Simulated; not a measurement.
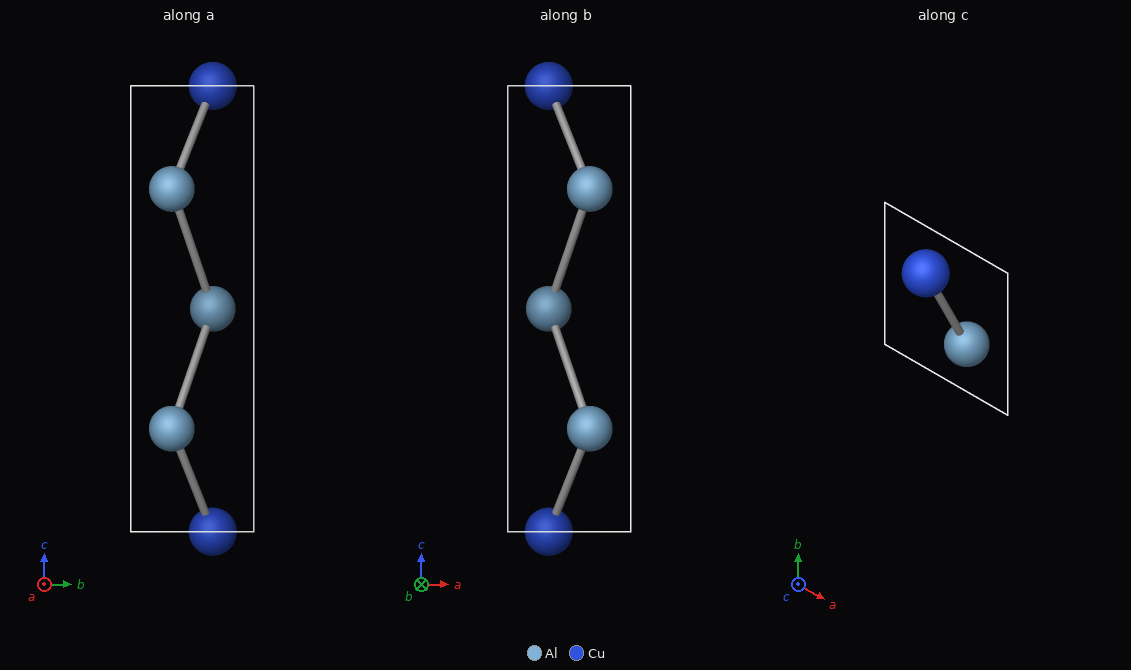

Structure drawing (ball-and-stick), viewed along the a axis, along the b axis and along the c axis. Lines trace the edges of the conventional unit cell.

Lattice parameters: a = 2.818 Å, b = 2.818 Å, c = 8.848 Å, α = 90.00°, β = 90.00°, γ = 120.00°. Put a along x and b in the xy plane.

### Reconstruct the structure as a POSCAR file, with free fractional coordinates to two decimals.

```
Al Cu
1.0
     2.818    0.000    0.000
    -1.409    2.440    0.000
     0.000    0.000    8.848
Al Cu
3 1
Direct
  0.3333 0.6667 0.50
  0.6667 0.3333 0.23
  0.6667 0.3333 0.77
  0.3333 0.6667 0.00
```

Origin of the cell: a structure type filled with these elements by a generator (whether the compound takes this form wasn't checked). Relaxation method: DFT PBE, scalar-relativistic, plane waves, PAW.

The PBE cell relaxation behind this (4 atoms in its input) needed 3.5 min (wall time) on one thread of Intel Xeon at 2.5 GHz (Skylake/Cascade Lake), with a peak memory of 0.5 GiB. The host was shared, and the program was a development build.
